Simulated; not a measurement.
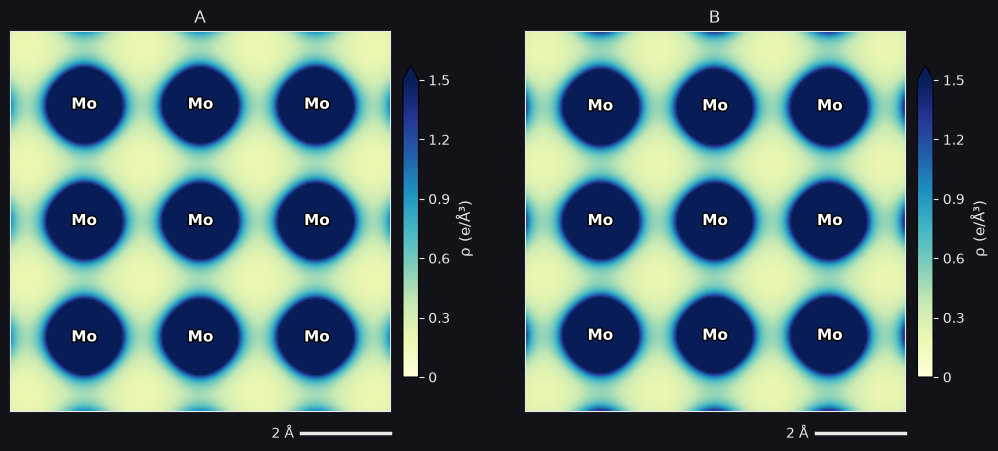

Mo. The valence electron density of two cells that differ in size, on the (010) plane of each (indices in the axes of the calculation cell), at one length scale and on one colour scale: A has 17.7 Å³ an atom and B 17.0.

The calculation used DFT, BLYP, plane waves (420 eV) with PAW, scalar-relativistic.

In a PAW calculation such maps are meaningful between the atoms, not at the nuclei.

**What changes from the larger cell to the smaller?**

From the larger cell to the smaller, the shortest Mo–Mo contact goes from 2.61 to 2.57 Å, and the density at its midpoint from 0.47 to 0.51 e/Å³; the pressure goes from 7 to 16 GPa.

Run times: of two timed runs behind this (BLYP equation of state), the shorter needed 0.92 s of wall time and the longer 0.93 s, on 2 threads of Arm Neoverse V1. The hosts were shared with other jobs. The program was a development build.
